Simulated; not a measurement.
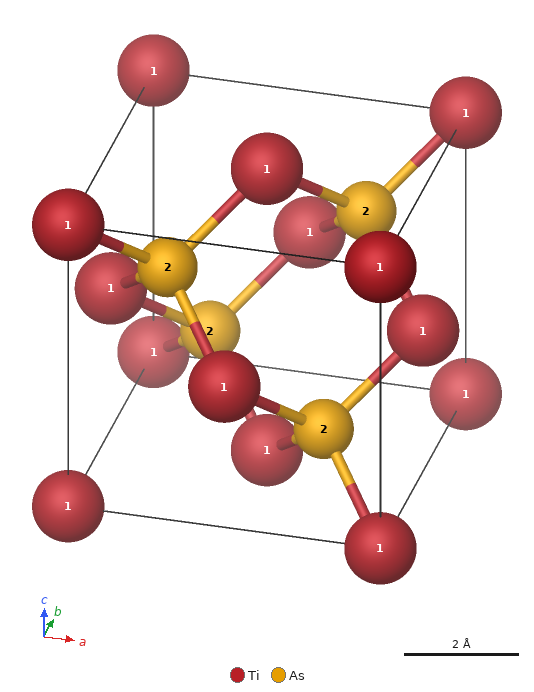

The starting point is a crystal of TiAs (built on the zincblende type). Style: ball-and-stick. Shown: the conventional cell (4 times the calculation's cell), from a free direction. Lengths and directions refer to the drawn axes.

Theory: DFT PBEsol, scalar-relativistic, plane waves, PAW. Set-up: plane-wave cutoff 420 eV; k-point mesh 10 × 10 × 10; occupations gaussian; smearing width 0.05 eV; no spin polarisation.

Now this is done to it. All lengths are scaled by −0.7 % (volume −2.0 %), the atoms keeping their fractional coordinates. No relaxation follows.

What does the calculation give for the changed structure?

Near-neighbour distances before and after: As–Ti 2.463 → 2.446 Å. The space group stays F-43m (No. 216). Energy change: +2.4 meV per atom. The pressure goes from 0.0 to 1.7 GPa. All forces vanish by symmetry.

Time and hardware: two timed runs behind this (PBEsol single point; inputs of 2 atoms) needed 1.6 s of wall time each, on 4 threads (processor not recorded). The program was a development build.
